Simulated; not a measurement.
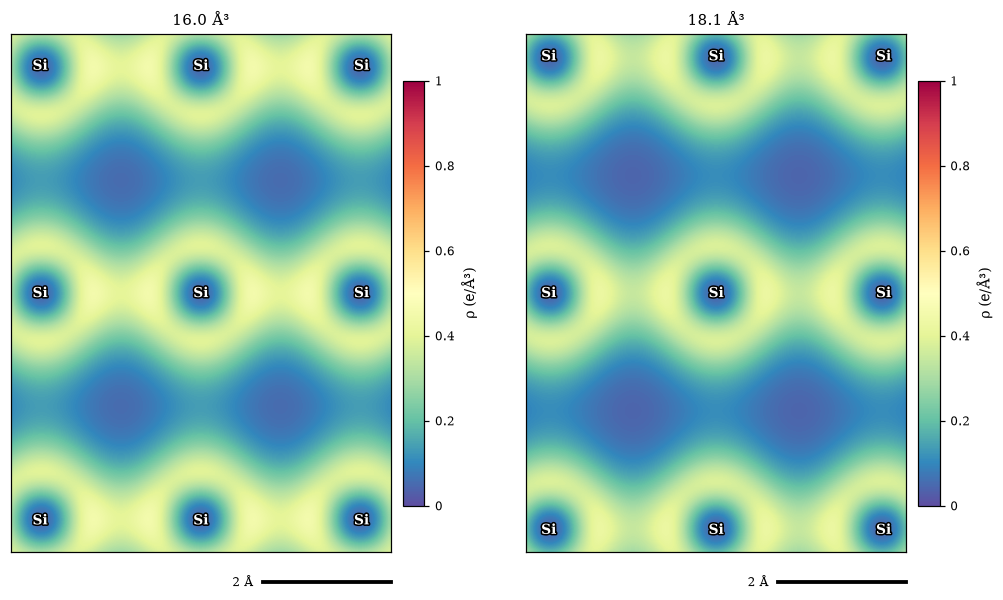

Si. The valence electron density of cells scaled evenly to different volumes (given per atom above each panel), on the (011) plane of each (indices in the axes of the cell below), at one length scale and on one colour scale.

A generated structure, not necessarily the stable one.

These are results of DFT, BLYP, plane waves (420 eV) with PAW, scalar-relativistic, not measurements.

The largest cell:

```yaml
crystal:
  lattice:
    - [2.62359, 0.00000, 0.00000]
    - [0.00000, 2.62359, 0.00000]
    - [0.00000, 0.00000, 2.62359]
  atoms:
    - { symbol: Si, position: [0.00000, 0.00000, 0.00000] }
```

| volume (Å³/atom) | Si–Si contact in the plane (Å) | ρ at its midpoint (e/Å³) | pressure (GPa) | 
| --- | --- | --- | --- |
| 15.98 | 2.519 | 0.403 | 8.2 | 
| 17.36 | 2.590 | ? | ? | 
| 18.06 | 2.624 | 0.346 | −2.5 | 

Estimate the missing row, and compare with the calculation.

Over the known rows ln ρ falls by 1.45 per Å of Si–Si distance (the line through the two), which gives 0.364 e/Å³ at 2.590 Å; the calculation gives 0.364 e/Å³. For the pressure, a straight line in volume between the neighbouring rows gives 1.1 GPa; the calculation gives 0.2, lower because pressure rises ever faster on compression.

Cost: 3 timed runs behind this (BLYP equation of state) needed 0.69 to 0.72 s of wall time each, on 2 threads (processor not recorded). The program was a development build.
